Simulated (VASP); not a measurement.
System: Nb.

```cif
data_structure
_symmetry_space_group_name_H-M 'P 1'
_symmetry_Int_Tables_number 1
_cell_length_a 3.1214
_cell_length_b 3.1214
_cell_length_c 22.6280
_cell_angle_alpha 90.000
_cell_angle_beta 90.000
_cell_angle_gamma 120.000
_cell_volume 190.93
loop_
_atom_site_label
_atom_site_type_symbol
_atom_site_fract_x
_atom_site_fract_y
_atom_site_fract_z
_atom_site_occupancy
Nb1 Nb 0.00000 0.00000 0.00000 1
Nb2 Nb 0.66667 0.33333 0.33333 1
Nb3 Nb 0.33333 0.66667 0.66667 1
Nb4 Nb 0.00000 0.00000 0.22222 1
Nb5 Nb 0.66667 0.33333 0.55555 1
Nb6 Nb 0.33333 0.66667 0.88889 1
Nb7 Nb 0.66667 0.33333 0.11111 1
Nb8 Nb 0.33333 0.66667 0.44445 1
Nb9 Nb 0.00000 0.00000 0.77778 1
```

Space group R-3m; a generated structure, not necessarily the stable one; computed pressure about −18 GPa in this cell.

Computed with Kohn-Sham DFT of a periodic cell, r2SCAN, VASP PAW PBE potentials, recommended (VASP 6.6.1).

> What will maps of the valence pseudo-density and electron localisation function show?

Nb–Nb (3.12 Å): ρ is about 0.2 e/Å³ halfway; the ELF is about 0.25 at the midpoint (no shared electron pair shows on this line).

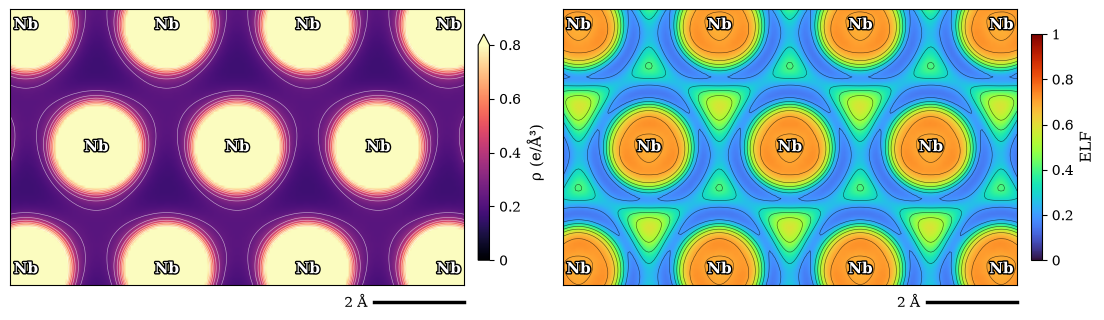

Computed valence pseudo-density and electron localisation function on the (001) plane of the conventional cell, in this order. 

The density is the valence pseudo-density of a PAW calculation; it isn't the true density close to the nuclei.

The r2SCAN single point behind this (3 atoms in its input) took 21 min of wall time on one MPI rank of Intel Xeon Platinum 8259CL (Skylake/Cascade Lake). Launch command: `mpirun -np 1 vasp_std > vasp.out`. The host was shared, so the time is rough.
